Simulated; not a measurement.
System: zincblende SiC, space group F-43m (No. 216), 2 atoms in the primitive cell, relaxed with r2SCAN; unstrained, cubic a = 4.356 Å. The cell is strained biaxially in the (111) plane; the length along [111] and the atoms are relaxed again with r2SCAN. Points keep the names of the unstrained cell; those that the strain makes unlike carry their directions on the cubic axes x, y, z. Method: r2SCAN, built-in PAW set, no spin polarisation, no spin-orbit coupling, 10×10×10 k mesh, 500 eV cutoff.

At 0 % the lowest conduction levels at the points plotted lie 1.71 eV (X), 5.99 eV (L [111]), 5.99 eV (L [1−1−1]/[1−11]/[11−1]) and 6.82 eV (Γ) above the valence top at Γ.

Q: How does each level move from −4 % to +5.98 %?

A: X goes from 1.39 through a maximum of 1.71 eV near 0 % to 1.40 eV, L [111] falls by 3.48 eV, L [1−1−1]/[1−11]/[11−1] falls by 1.21 eV and Γ goes from 6.51 through a maximum of 6.94 eV near −1.13 % to 4.76 eV. Unstrained, the L points are equivalent. At +5.98 % the lowest conduction level is 3.79 eV at L [111] and 4.95 eV at L [1−1−1]/[1−11]/[11−1] above the valence top, a splitting of 1.16 eV, or 194 meV for each 1 % of strain on average. The lowest is the one at X, over the whole range, so among these points the gap stays indirect.

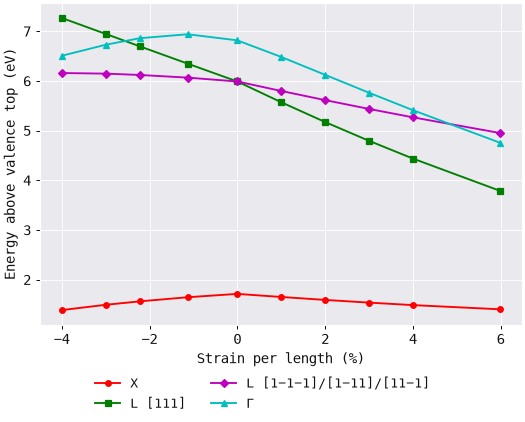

Lowest conduction level at each named k point, counted from the valence-band top at Γ.

| strain | X (eV) | L [111] (eV) | L [1−1−1]/[1−11]/[11−1] (eV) | Γ (eV) |
| --- | --- | --- | --- | --- |
| −4 % | 1.39 | 7.27 | 6.16 | 6.51 |
| −3 % | 1.49 | 6.95 | 6.15 | 6.73 |
| −2.22 % | 1.56 | 6.70 | 6.12 | 6.86 |
| −1.13 % | 1.65 | 6.35 | 6.07 | 6.94 |
| 0 % | 1.71 | 5.99 | 5.99 | 6.82 |
| +1 % | 1.65 | 5.57 | 5.80 | 6.48 |
| +2 % | 1.59 | 5.17 | 5.61 | 6.12 |
| +3 % | 1.54 | 4.80 | 5.44 | 5.76 |
| +4 % | 1.49 | 4.44 | 5.27 | 5.41 |
| +5.98 % | 1.40 | 3.79 | 4.95 | 4.76 |

The strain splits the threefold valence top at Γ, and levels count from its highest part. The PAW data sets were made with another functional. LDA, GGA and most meta-GGA functionals understate gaps. The cell was built by a generator and needn't be a form met in nature.

Timing: 10 timed runs behind this (r2SCAN single point; inputs of 2 atoms) needed 1.2 to 3.4 s of wall time each (median 2.1 s), on 2 to 4 threads of various AMD EPYC, Arm Neoverse and Intel Xeon processors (where recorded). Launch command of the longest: `dft run input.yaml --threads 2 --pin off --max-ram 2211MiB --backend cpu --events-out ev --progress --plain --runs-dir out`. Some hosts were shared with other jobs. The program was a development build.
